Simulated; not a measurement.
System: ZrRh, space group Pm-3m (No. 221) (cell built by us, not taken from a database).

Input file:
```
crystal:
  lattice:
    - [3.2928472095, 0.0, 0.0]
    - [0.0, 3.2928472095, 0.0]
    - [0.0, 0.0, 3.2928472095]
  atoms:
    - { symbol: Zr, position: [0.0, 0.0, 0.0] }
    - { symbol: Rh, position: [0.5, 0.5, 0.5] }
basis:
  ecutwfc: 420
  ecutrho_ratio: 4
kpoints:
  mp_grid: { grid: [10, 10, 10] }
hamiltonian:
  xc: pbe
scf:
  occupations: { method: methfessel_paxton, width: 0.2 }
output: {}
phonons:
  supercell: [2, 2, 2]
  qpath:
    path:
      - [[0.0, 0.0, 0.0], [0.0, 0.5, 0.0], [0.5, 0.5, 0.0], [0.0, 0.0, 0.0], [0.5, 0.5, 0.5], [0.0, 0.5, 0.0]]
      - [[0.5, 0.5, 0.5], [0.5, 0.5, 0.0]]
    npoints: 6
  electrical_resistivity: { mesh: [20, 20, 20], temperatures: [50, 100, 200, 300, 500] }
  superconductivity: { mesh: [20, 20, 20], eliashberg_equations: false }
```

Run as:
```bash
dft run input.yaml --threads 8 --pin off --max-ram 15360MiB --backend cpu --events-out ev --progress --plain --runs-dir out
```

How it was computed, with an electronic-structure code: plane-wave density functional theory, PAW datasets, Methfessel-Paxton smearing 0.2 eV: resistivity and Hall coefficient from the Boltzmann equation with scattering by harmonic phonons alone, displaced supercell. Level: PBE, no spin polarisation.

PAW set soft_2; wave cutoff 420 eV; k mesh 10×10×10; supercell (2, 2, 2); fine mesh 20×20×20.

The resistivity zz equals the resistivity xx.

Describe the result: the resistivity xx and Hall coefficient against temperature. The temperature takes the values 50, 100, 200, 300, 500 K.

The resistivity xx rises from 2.9 μΩ·cm at temperature 50 K to 50.8 μΩ·cm at 500 K. The Hall coefficient goes from −30.39 ×10⁻¹¹ m³/C at temperature 50 K to −23.97 ×10⁻¹¹ m³/C at 500 K, not monotonically, with a high of −23.20 ×10⁻¹¹ m³/C at 200 K. The transport lambda xx is 1.23. The transport lambda zz is 1.23.

```tsv
temperature (K)	resistivity xx (μΩ·cm)	Hall coefficient (×10⁻¹¹ m³/C)
50	2.9	-30.39
100	8.7	-24.51
200	19.5	-23.20
300	30.0	-23.28
500	50.8	-23.97
```

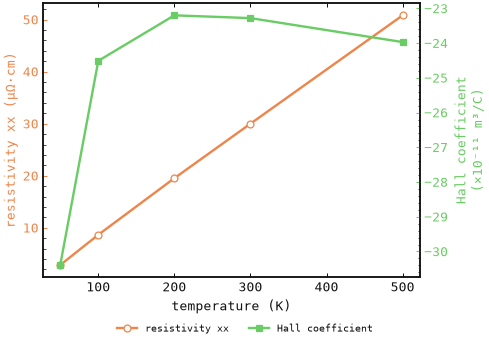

Limits of the calculation: not converged in the fine mesh; small supercell, couplings not converged in it.

Timing: the PBE phonon run behind this took 1.8 min of wall time on 8 threads of Intel Xeon at 2.5 GHz (Skylake/Cascade Lake), with a peak memory of 2.4 GiB. The host was shared, and the program was a development build.
